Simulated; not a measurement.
## Geometry relaxation of AlGa2N2 (part 2 of 2)

AlGa2N2 (R-3m, 5 atoms in the cell); DFT PBE, scalar-relativistic, plane waves, PAW, no spin polarisation; cutoff 420 eV, 12×12×12 k-mesh, Gaussian smearing of 0.1 eV. The structure was made by a generator, so it may or may not be a known phase.

Geometry of the input (Å; fractional positions):
```
1.6627  0.9600  6.8538
-1.6627  0.9600  6.8538
0.0000  -1.9200  6.8538
Al 0.5000  0.5000  0.5000
Ga 0.2677  0.2677  0.2677
Ga 0.7323  0.7323  0.7323
N  0.3947  0.3947  0.3947
N  0.6053  0.6053  0.6053
```

## What the program printed, continued
```
SCF iter   1: F=—  HF=-8871.440908 eV  |F-HF|=—  |Δ(HF+E_count)|=         —  Δρ=9.86e-5  dr2=6.65e-6  ethr=1.69e-8  ⟨swp⟩=2.7  Hψ=22891  notcnv=0
preconditioner: auto → Kerker (q_TF=auto, 2.498 Å⁻¹)  [metal: Δε(μ)=0.012 eV  Ē_g=15.226 eV  σ=0.100 eV  W_gap=0.07  n_scr=22 (ndim 8)  ℏωp=28.5 eV  f_vac=0.005  D(μ)=0.86/eV (n_scr^D=2)]
SCF iter   2: F=—  HF=-8871.440981 eV  |F-HF|=—  |Δ(HF+E_count)|=   7.33e-5  Δρ=3.32e-5  dr2=1.36e-6  ethr=1.69e-8  ⟨swp⟩=2.0  Hψ=6118  notcnv=0
SCF iter   3: F=—  HF=-8871.440981 eV  |F-HF|=—  |Δ(HF+E_count)|=   1.32e-7  Δρ=1.69e-5  dr2=6.90e-7  ethr=3.50e-9  ⟨swp⟩=1.0  Hψ=4725  notcnv=0
SCF iter   4: F=—  HF=-8871.440981 eV  |F-HF|=—  |Δ(HF+E_count)|=   9.35e-8  Δρ=5.20e-6  dr2=6.74e-8  ethr=1.77e-9  ⟨swp⟩=2.0  Hψ=5289  notcnv=0
SCF iter   5: F=-8871.440981 eV  HF=-8871.440981 eV  |F-HF|=2.51e-8  |Δ(HF+E_count)|=   2.72e-9  Δρ=4.30e-6  dr2=1.04e-8  ethr=5.70e-11  ⟨swp⟩=7.2  Hψ=27273  notcnv=0
SCF 8 converged in 5 iterations: F = -8871.440981 eV  dr2 = 1.04e-8
relax step   8: F+E_penalty+E_count = -8871.44098064 eV  Δ(F+E_penalty+E_count) = -9.847e-5 eV  max|allowed force component| = 6.126e-5 eV/Å  Δτ_max = 0.0002 Å  P = -0.001 GPa  Ω = 66.166 Å³  energy of the carried Pulay correction = -1.702e-4 eV  (5 SCF iters, dr2 threshold 2.22e-8 eV, accepted)
Basis set: ecut = 420 eV, 1325 PW (Γ), FFT grids on a1−a2, a2, −a2+a3, exchange–correlation on 48×100×48 points (8 copies of the dense FFT grid, shifted against one another)
iter 1 solved again at ethr=5.54e-8 eV; its pass at ethr=3.10e-3 eV (dr2=2.16e-5 eV) is discarded
SCF iter   1: F=—  HF=-8871.440957 eV  |F-HF|=—  |Δ(HF+E_count)|=         —  Δρ=1.51e-4  dr2=3.28e-7  ethr=5.54e-8  ⟨swp⟩=3.2  Hψ=32938  notcnv=0
SCF iter   2: F=—  HF=-8871.441135 eV  |F-HF|=—  |Δ(HF+E_count)|=   1.79e-4  Δρ=7.63e-5  dr2=8.79e-8  ethr=8.41e-10  ⟨swp⟩=2.0  Hψ=8415  notcnv=0
SCF iter   3: F=—  HF=-8871.441168 eV  |F-HF|=—  |Δ(HF+E_count)|=   3.21e-5  Δρ=1.22e-5  dr2=5.82e-9  ethr=2.25e-10  ⟨swp⟩=2.6  Hψ=8757  notcnv=0
SCF iter   4: F=—  HF=-8871.441168 eV  |F-HF|=—  |Δ(HF+E_count)|=   7.89e-7  Δρ=7.17e-7  dr2=5.79e-10  ethr=1.49e-11  ⟨swp⟩=2.0  Hψ=8224  notcnv=0
SCF iter   5: F=—  HF=-8871.441168 eV  |F-HF|=—  |Δ(HF+E_count)|=  3.86e-10  Δρ=3.69e-7  dr2=3.08e-10  ethr=1.48e-12  ⟨swp⟩=2.0  Hψ=6324  notcnv=0
SCF iter   6: F=-8871.441168 eV  HF=-8871.441168 eV  |F-HF|=7.28e-12  |Δ(HF+E_count)|=  1.64e-10  Δρ=1.64e-7  dr2=3.17e-11  ethr=1.00e-12  ⟨swp⟩=4.1  Hψ=22378  notcnv=0
SCF 9 converged in 6 iterations: F = -8871.441168 eV  dr2 = 3.17e-11
relax step   9: F+E_penalty+E_count = -8871.44116832 eV  Δ(F+E_penalty+E_count) = -1.877e-4 eV  max|allowed force component| = 1.675e-4 eV/Å  Δτ_max = 0.0000 Å  P = +0.001 GPa  Ω = 66.166 Å³  stress off target by 7.95e-3 GPa  SCF on the basis re-selected at this cell (its energy is not comparable with the rows above)  (6 SCF iters)
```

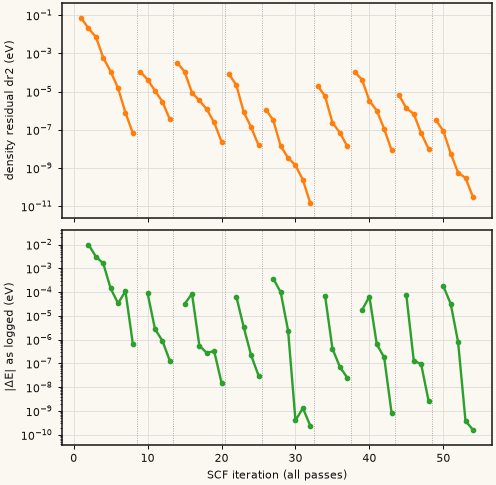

*Convergence of the self-consistent field: density residual dr2 and size of the energy change against the SCF iteration. The dotted lines part the SCF passes of the relaxation: geometry steps, rejected trials and re-solves on a re-selected basis.*

The 9 passes take 5 to 8 iterations each, 54 in all.

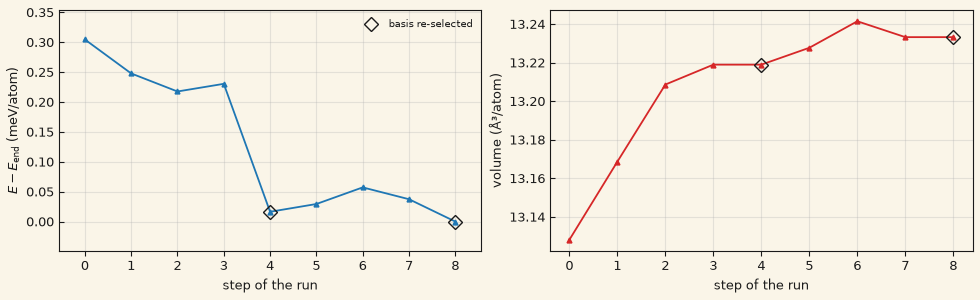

*Progress of the relaxation, step by step (the first geometry is step 0 here and step 1 in the log).*

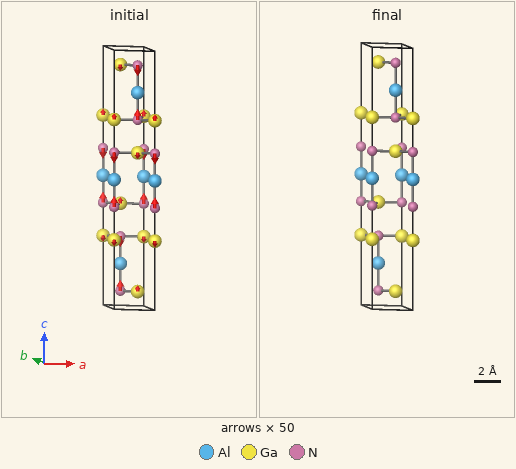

*Before (left) and after (right) the relaxation, at one scale (ball-and-stick view of the cell 3 times as large as that of the calculation, set on its symmetry axes, seen slightly off an axis). The red arrows give the displacements (without the part carried along by the change of the cell), magnified 50 times.*

Over 6 geometry steps the energy falls by 0.3 meV per atom. The largest force component goes from 0.035 to 0.00017 eV/Å. Pressure: 0.19 GPa at the start and 0.00 GPa at the end. The largest moves relative to the cell, 0.018 Å, are those of N4 and N5. Largest moves by element: N 0.018 Å, Ga 0.010 Å. Al stays in place. Cell: a = b 3.325 → 3.320 Å (−0.2 %), c 20.561 → 20.793 Å (+1.1 %). Volume +0.8 %. Distances before and after: Al1–N4 2.165 → 2.172 Å. The space group stays R-3m (No. 166). The energy change given includes the shifts at the re-selections in mid-walk, which come without any move. A last SCF at the same geometry on a re-selected plane-wave basis shifts the energy by next to nothing (0.0 meV per atom). (Atoms are counted from 1 in the order of the input.)

```
basis re-selected at this cell: Δ(F+E_penalty+E_count) = -1.877e-4 eV, ΔP = +0.002 GPa vs the last step (what re-selecting the basis moved, of the pressure what is left beyond the Pulay correction that the steps carried, after the strain that the cell walked since its last selection, with what the two solves' SCF thresholds leave and, on support functions, any second-order correction that the steps lacked; it is no measure of the basis error at this ecutwfc). The dense FFT grid was sized anew with the basis: this SCF ran on 24×50×24 points, the steps before it on 24×48×24, so part of this shift can come from that change (see relax.cell in the input reference). This SCF's stress stands 7.95e-3 GPa from its target on what of the cell is left free (relax.cell.stress_tol is 5.00e-2 GPa) and its largest allowed force component is 1.67e-4 eV/Å (relax.f_tol is 1.00e-2 eV/Å): within both
SCF converged after 6 iterations
Free energy (F): -8871.441168 eV
Harris-Foulkes:  -8871.441168 eV  (|F-HF|=7.28e-12)
Internal energy: -8871.436861 eV  (E = F + TS)
E sigma→0 (E₀):  -8871.439014 eV
Entropy (-TS):   -0.004308 eV (-0.862 meV/atom)
Fermi energy:    10.319145 eV
--- Per-component energies (eV) ---
  E_band       = -63.955382
  E_kinetic    = 514.214640
  E_local      = -4837.657218  (includes V_loc(G=0)·N_el)
  E_nonlocal   = 957.972021
  E_hartree    = 2237.027904
  E_xc         = -295.961688
  E_vxc        = -295.432446  (∫ρ·V_xc dr)
  E_paw        = -4706.941871  (= ΣΔE_a)
  E_vpaw       = -877.108254  (= ΣTr[D̂ρ^β])
  E_aug_tail   = -0.000025  (compensation charges beyond the density's cutoff)
  E_ewald      = -2740.090623
  E_smearing   = -0.004308  (= −TS)
  E_closure    = 0.000000  (closes the sum)
  Σ components = -8871.441168   (vs F -8871.441168, Δ=0.00e0)
--- Forces (eV/Å), atoms counted from 1 ---
  atom   1  Al     0.00000000     0.00000000     0.00000000
  atom   2  Ga    -0.00000000    -0.00000000    -0.00000288
  atom   3  Ga     0.00000000     0.00000000     0.00000288
  atom   4  N     -0.00000000     0.00000000    -0.00016749
  atom   5  N      0.00000000    -0.00000000     0.00016749
  max |Σ_I F_I| component: 9.25e-18 eV/Å
--- Stress (GPa, compression-positive) ---
       -0.003144       0.000000      -0.000000
        0.000000      -0.003144      -0.000000
       -0.000000      -0.000000       0.007947
  P = ⅓ Tr σ = 0.0006 GPa (0.006 kbar)
--- Band table (eV; the first three rows and the last of 189) ---
  k-point 0: bands = ["-7.8954", "-7.5518", "-5.8687", "-5.8687", "-5.8676", "-5.8676", "-5.6377", "-5.6377", "-5.6088", "-5.6088", "-5.3909", "-4.7991", "1.1685", "5.1449", "6.2111", "6.5613", "6.5613", "6.8556", "6.8556", "10.1350", "11.5652", "14.2160", "16.1737", "16.6348", "16.6348"]
  k-point 1: bands = ["-7.8407", "-7.5140", "-5.8660", "-5.8643", "-5.8539", "-5.8524", "-5.6453", "-5.6393", "-5.6187", "-5.6092", "-5.3624", "-4.7721", "1.2916", "5.0380", "5.6774", "6.1792", "6.4236", "6.7404", "7.1422", "10.5348", "11.8322", "14.1358", "15.4217", "15.9974", "16.4058"]
  k-point 2: bands = ["-7.6939", "-7.4154", "-5.8552", "-5.8465", "-5.8129", "-5.8102", "-5.6663", "-5.6434", "-5.6434", "-5.6106", "-5.2732", "-4.6875", "1.6503", "4.3432", "4.7238", "5.8389", "6.0755", "6.4366", "7.5135", "11.1822", "12.3698", "13.8786", "14.0689", "15.1498", "15.9928"]
  k-point 188: bands = ["-7.8333", "-7.6071", "-5.8688", "-5.8688", "-5.8673", "-5.8673", "-5.6368", "-5.6368", "-5.6099", "-5.6099", "-5.3288", "-4.9407", "2.3242", "2.9033", "6.5390", "6.5390", "6.8820", "6.8820", "8.4885", "8.9356", "10.8249", "15.2947", "16.2260", "16.2260", "17.5803"]
--- Relaxed structure (7 steps of the walk, 7 accepted, 2 SCFs on fresh bases) ---
  F+E_penalty+E_count = -8871.44116832 eV   max|allowed force component| = 1.675e-4 eV/Å   (the final SCF, on the basis selected at the relaxed cell)
  cell:  # Å, volume = 66.1662 Å³
    - [1.6600628644768054, 0.958437741677385, 6.931006414526389]
    - [-1.6600628644768054, 0.958437741677385, 6.931006414526389]
    - [-5.5021364371503485e-34, -1.91687548335477, 6.931006414526389]
  atoms:
    - { symbol: Al, position: [0.49999999999999994, 0.49999999999999994, 0.49999999999999994] }
    - { symbol: Ga, position: [0.26721169881432805, 0.26721169881432805, 0.26721169881432805] }
    - { symbol: Ga, position: [0.732788301185672, 0.732788301185672, 0.732788301185672] }
    - { symbol: N, position: [0.3955656841224967, 0.3955656841224967, 0.3955656841224967] }
    - { symbol: N, position: [0.6044343158775032, 0.6044343158775032, 0.6044343158775032] }
```

## Trajectory as extended XYZ (Å, eV, eV/Å), 9 frames, from step=1 to step=9
```
5
Lattice="1.6627 0.9600 6.8538 -1.6627 0.9600 6.8538 0.0000 -1.9200 6.8538" Properties=species:S:1:pos:R:3:forces:R:3 step=1 energy=-8871.43965 pressure_GPa=0.19
Al    0.0000    0.0000   10.2806    0.0000   0.0000   0.0000
Ga    0.0000    0.0000    5.5039    0.0000   0.0000   0.0065
Ga    0.0000    0.0000   15.0573    0.0000   0.0000  -0.0065
N     0.0000    0.0000    8.1160    0.0000   0.0000   0.0355
N     0.0000    0.0000   12.4453    0.0000   0.0000  -0.0355
5
Lattice="1.6629 0.9601 6.8733 -1.6629 0.9601 6.8733 0.0000 -1.9202 6.8733" Properties=species:S:1:pos:R:3:forces:R:3 step=2 energy=-8871.43993 pressure_GPa=-0.01
Al    0.0000    0.0000   10.3099    0.0000   0.0000   0.0000
Ga    0.0000    0.0000    5.5178    0.0000   0.0000  -0.0007
Ga    0.0000    0.0000   15.1020    0.0000   0.0000   0.0007
N     0.0000    0.0000    8.1452    0.0000   0.0000   0.0191
N     0.0000    0.0000   12.4747    0.0000   0.0000  -0.0191
5
Lattice="1.6613 0.9592 6.9075 -1.6613 0.9592 6.9075 0.0000 -1.9183 6.9075" Properties=species:S:1:pos:R:3:forces:R:3 step=3 energy=-8871.44008 pressure_GPa=0.02
Al    0.0000    0.0000   10.3613    0.0000   0.0000   0.0000
Ga    0.0000    0.0000    5.5399    0.0000   0.0000  -0.0084
Ga    0.0000    0.0000   15.1827    0.0000   0.0000   0.0084
N     0.0000    0.0000    8.1963    0.0000   0.0000  -0.0094
N     0.0000    0.0000   12.5262    0.0000   0.0000   0.0094
5
Lattice="1.6610 0.9590 6.9154 -1.6610 0.9590 6.9154 0.0000 -1.9180 6.9154" Properties=species:S:1:pos:R:3:forces:R:3 step=4 energy=-8871.44002 pressure_GPa=-0.01
Al    0.0000    0.0000   10.3730    0.0000   0.0000   0.0000
Ga    0.0000    0.0000    5.5430    0.0000   0.0000  -0.0016
Ga    0.0000    0.0000   15.2031    0.0000   0.0000   0.0016
N     0.0000    0.0000    8.2073    0.0000   0.0000  -0.0062
N     0.0000    0.0000   12.5388    0.0000   0.0000   0.0062
5
Lattice="1.6610 0.9590 6.9154 -1.6610 0.9590 6.9154 0.0000 -1.9180 6.9154" Properties=species:S:1:pos:R:3:forces:R:3 step=5 energy=-8871.44109 pressure_GPa=0.02
Al    0.0000    0.0000   10.3730    0.0000   0.0000   0.0000
Ga    0.0000    0.0000    5.5430    0.0000   0.0000  -0.0014
Ga    0.0000    0.0000   15.2031    0.0000   0.0000   0.0014
N     0.0000    0.0000    8.2073    0.0000   0.0000  -0.0064
N     0.0000    0.0000   12.5388    0.0000   0.0000   0.0064
5
Lattice="1.6605 0.9587 6.9248 -1.6605 0.9587 6.9248 0.0000 -1.9173 6.9248" Properties=species:S:1:pos:R:3:forces:R:3 step=6 energy=-8871.44102 pressure_GPa=0.02
Al    0.0000    0.0000   10.3871    0.0000   0.0000   0.0000
Ga    0.0000    0.0000    5.5489    0.0000   0.0000   0.0014
Ga    0.0000    0.0000   15.2254    0.0000   0.0000  -0.0014
N     0.0000    0.0000    8.2197    0.0000   0.0000  -0.0057
N     0.0000    0.0000   12.5546    0.0000   0.0000   0.0057
5
Lattice="1.6604 0.9586 6.9326 -1.6604 0.9586 6.9326 0.0000 -1.9173 6.9326" Properties=species:S:1:pos:R:3:forces:R:3 step=7 energy=-8871.44088 pressure_GPa=-0.08
Al    0.0000    0.0000   10.3988    0.0000   0.0000   0.0000
Ga    0.0000    0.0000    5.5571    0.0000   0.0000   0.0012
Ga    0.0000    0.0000   15.2405    0.0000   0.0000  -0.0012
N     0.0000    0.0000    8.2269    0.0000   0.0000   0.0024
N     0.0000    0.0000   12.5707    0.0000   0.0000  -0.0024
5
Lattice="1.6601 0.9584 6.9310 -1.6601 0.9584 6.9310 0.0000 -1.9169 6.9310" Properties=species:S:1:pos:R:3:forces:R:3 step=8 energy=-8871.44098 pressure_GPa=-0.00
Al    0.0000    0.0000   10.3965    0.0000   0.0000   0.0000
Ga    0.0000    0.0000    5.5561    0.0000   0.0000  -0.0001
Ga    0.0000    0.0000   15.2369    0.0000   0.0000   0.0001
N     0.0000    0.0000    8.2250    0.0000   0.0000  -0.0001
N     0.0000    0.0000   12.5680    0.0000   0.0000   0.0001
5
Lattice="1.6601 0.9584 6.9310 -1.6601 0.9584 6.9310 0.0000 -1.9169 6.9310" Properties=species:S:1:pos:R:3:forces:R:3 step=9 energy=-8871.44117 pressure_GPa=0.00
Al    0.0000    0.0000   10.3965    0.0000   0.0000   0.0000
Ga    0.0000    0.0000    5.5561    0.0000   0.0000   0.0000
Ga    0.0000    0.0000   15.2369    0.0000   0.0000   0.0000
N     0.0000    0.0000    8.2250    0.0000   0.0000  -0.0002
N     0.0000    0.0000   12.5680    0.0000   0.0000   0.0002
```

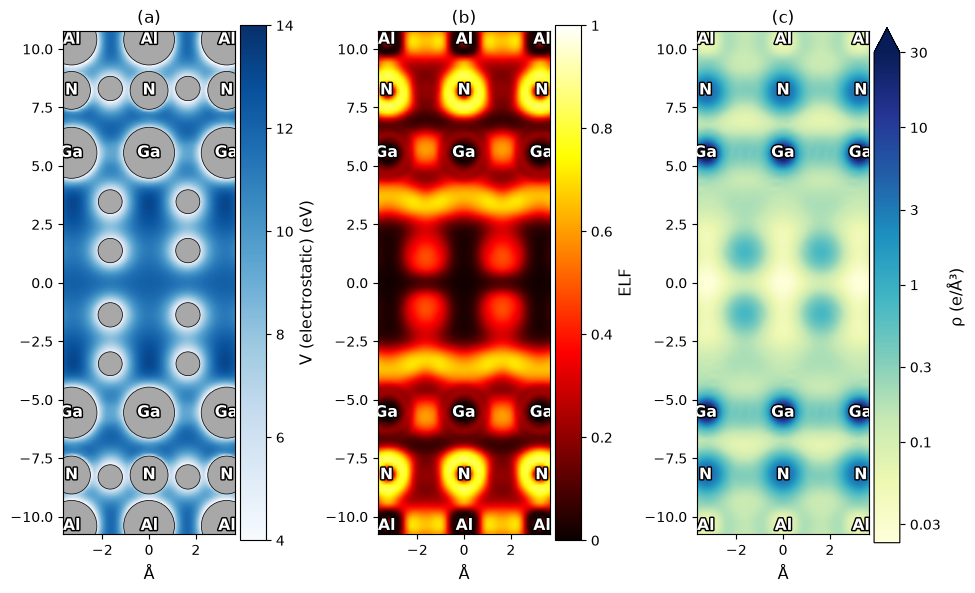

*(a) electrostatic potential (local pseudopotential plus Hartree) felt by an electron; (b) ELF; (c) valence charge density (pseudo) on the (100) plane of the conventional cell. Grey discs, where drawn, cover atomic cores.*

Atoms in the plane: Al, Ga and N. Al–N (2.17 Å): ρ at the midpoint is about 0.41 e/Å³; the ELF is about 0.70 at the midpoint. Away from the nuclei the density in this plane falls to 0.02 e/Å³ at its lowest. Outside the cores the potential energy rises away from the atoms and is highest about 1.9 Å from the nearest atoms; outside the discs it spans about 9 eV, and its zero is arbitrary. The fields are those of the smooth PAW valence density.

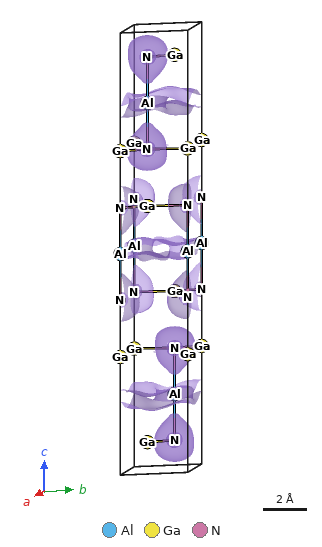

*Isosurface of the electron localisation function at 0.6 (purple), seen slightly off an axis. Core shells and regions of very low density are left out. Sticks mark near contacts. The outline is the cell set on symmetry axes.*

Along the contacts the grid gives the following. Ga–N (1.92 Å): the ELF is about 0.45 at the midpoint. Al–N (2.17 Å): the ELF is about 0.70 at the midpoint.

## Results in brief

```csv
quantity,value
outcome,converged
space group (tolerance 0.01 Å),R-3m (166)
electrons treated,39
free energy,−8871.4412 eV
Fermi energy,10.319 eV
gap on the k-point mesh,none (metallic)
pressure,0.00 GPa
final volume,66.17 Å³
largest force (length of the vector) at the end,under 0.001 eV/Å
final cell,"a = 7.191 Å, b = 7.191 Å, c = 7.191 Å, α = 26.69°, β = 26.69°, γ = 26.69°"
hardware,"1 thread of Intel Xeon @ 2.50GHz (Skylake/Cascade Lake), 189 GiB of memory available, shared host"
wall time,5.8 min
peak memory,0.57 GiB
```

## Remarks

The cell holds an odd number of electrons but the run has no spin polarisation.
